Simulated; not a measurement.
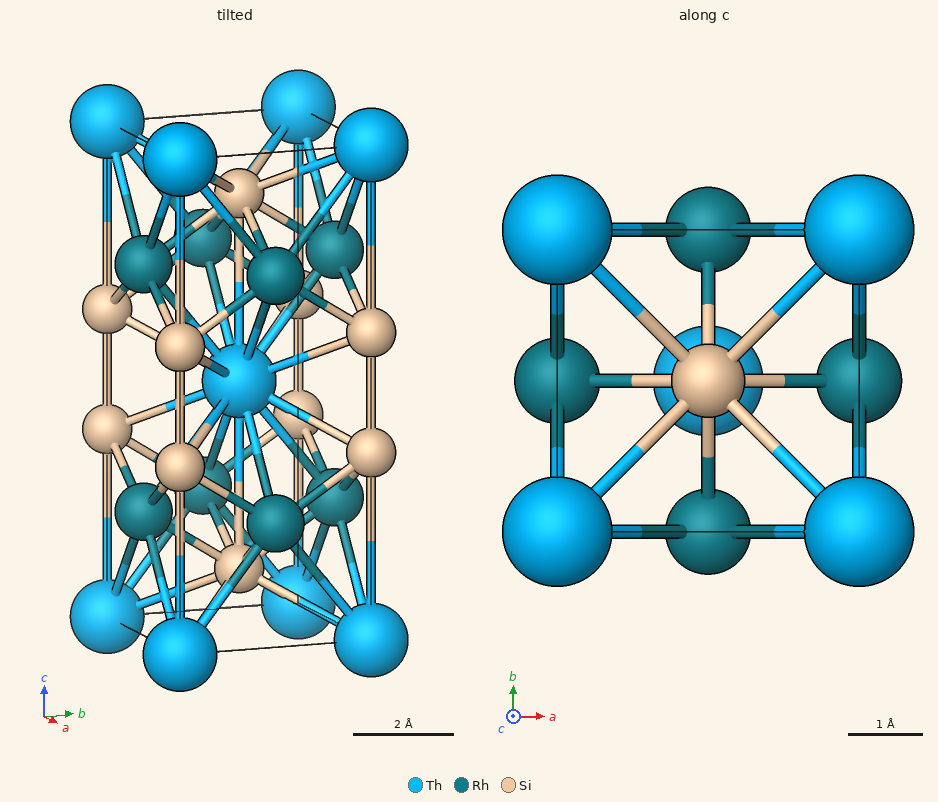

We look at a ball-and-stick model of the crystal slightly off an axis and along the c axis. Atoms at the boundary of the conventional unit cell (the box) are drawn once for each face, edge or corner they touch.

ThSi2Rh2, ThCr₂Si₂ type, space group I4/mmm (No. 139), a = 4.116 Å, b = 4.116 Å, c = 10.166 Å, α = 90.00°, β = 90.00°, γ = 90.00°. The cell started as a structure type known for this compound. Earlier steps of the study may have refined or changed the cell and positions. It was the input of a calculation with the program.

This one geometry was computed with an electronic-structure code (DFT, plane waves, PAW) at four levels of theory: PBEsol, r2SCAN, PBE with spin-orbit coupling and LDA.

Which level gives the highest pressure at this volume, and what does that say about its equilibrium volume?

Answer. Highest: PBE with spin-orbit coupling (-0.2 GPa), which points to the largest equilibrium volume. Lowest, with the smallest volume: LDA (-8.6 GPa). Levels within 0.5 GPa of each other can't be told apart.

How does the band gap change with the level of theory?

Answer. All levels give a metal.

Collect the results in a table.

Answer.
| level | cutoff (eV) | k-mesh of the run's cell | gap (eV) | pressure (GPa) |
| --- | --- | --- | --- | --- |
| PBEsol | 420 | 10×10×10 | metal | -5.4 |
| r2SCAN | 500 | 10×10×10 | metal | -2.0 |
| PBE with spin-orbit coupling | 420 | 10×10×10 | metal | -0.2 |
| LDA | 420 | 10×10×10 | metal | -8.6 |

Gaps are taken on the k-mesh or band path of each run.

Wall time of the runs with 5 atoms in the input: LDA single point, 6.2 s; PBEsol single point, 6.4 s; r2SCAN single point, 16 s; PBE single point with spin-orbit coupling, 62 s. They ran on 4 threads of Arm Neoverse V1. Launch command: `dft run input.yaml --threads 4 --pin off --max-ram 8192MiB --backend cpu --events-out ev --progress --plain --runs-dir out`. The times give a sense of scale, and aren't a controlled comparison. The hosts were shared, and the program was a development build.
